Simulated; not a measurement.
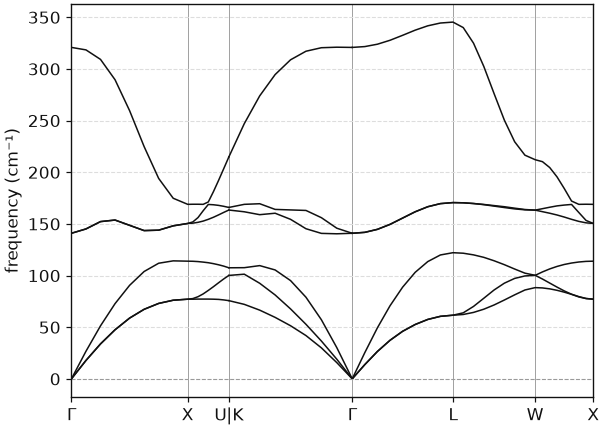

The picture above shows the phonon dispersion along Γ–X–U|K–Γ–L–W–X for LiBr, space group Fm-3m (No. 225) (cell built by us, not taken from a database). Imaginary frequencies are drawn as negative.

Cell as given: a = 3.897 Å, b = 3.897 Å, c = 3.897 Å, α = 60.00°, β = 60.00°, γ = 60.00°; 2 atoms.

Calculation: harmonic phonon frequencies at points of high symmetry, interpolated from the force constants of a q mesh with the long-range term in polar insulators, imaginary frequencies are negative; plane waves with PAW datasets, Γ-centred k mesh. Level: PBE, no spin polarisation.

```json
{"setting": "wave cutoff", "value": "420 eV"}
{"setting": "k mesh", "value": "8×8×8"}
{"setting": "occupations", "value": "fixed"}
{"setting": "pressure", "value": "0 GPa"}
{"setting": "phonon method", "value": "linear response"}
{"setting": "q mesh", "value": "4×4×4"}
```

This calculation gives: highest frequency on the path 345.3 cm⁻¹ and lowest frequency at U 75.7 cm⁻¹.

Now Br is replaced by F on all its sites, which gives LiF in the same structure (cell of 8.41 Å³/atom against 20.92). The second calculation uses k mesh 12×12×12. How do these quantities change?

The highest frequency on the path rises from 345.3 to 618.6 cm⁻¹ (+79 %) and the lowest frequency at U rises from 75.7 to 228.2 cm⁻¹ (+201 %).

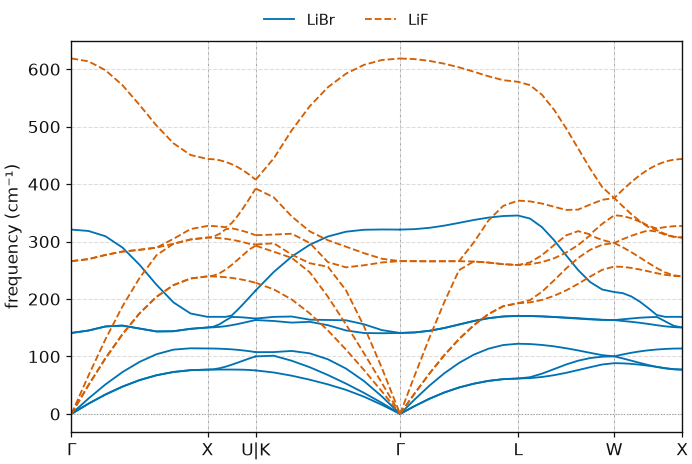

The two results together.

Time and hardware: of two timed runs behind this (PBE phonon), the shorter took 2.2 min of wall time and the longer 2.8 min, on one thread of Arm Neoverse V1 or Arm Neoverse V2. Launch command: `dft run input.yaml --threads 1 --pin off --max-ram 2560MiB --backend cpu --events-out ev --progress --plain --runs-dir out`. The hosts were shared, so the times are rough. The program was a development build.
